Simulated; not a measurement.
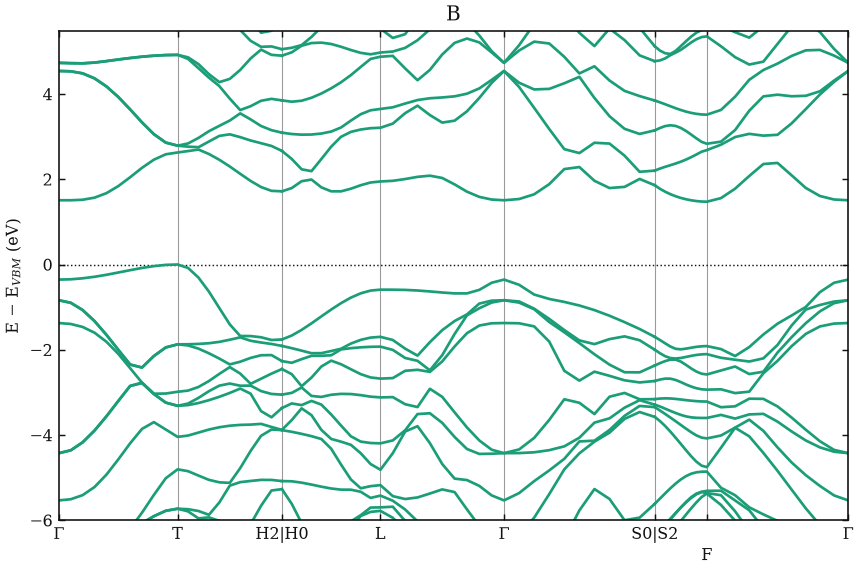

Band structure. Energies are counted from the top of the valence band.

System: B, space group R-3m, 12 atoms in the cell, alpha type.

DFT PBE, scalar-relativistic, plane waves, PAW, no spin polarisation, 8×8×8 k mesh, 600 eV cutoff.

### Is there a gap? Give its size, its kind and where the band edges lie.

A semiconductor. The gap along this path is 1.47 eV and indirect, from the valence-band top at T to the conduction-band bottom at F; the smallest direct gap is 1.84 eV, between Γ and T.

### How much do the top valence band and the lowest conduction band disperse along the path?

The top valence band spans 2.1 eV and the lowest conduction band 1.2 eV.

Time and hardware: a run of the PBE single point behind this (12 atoms in its input) took 4.4 s on 8 threads (processor not recorded). The program was a development build.
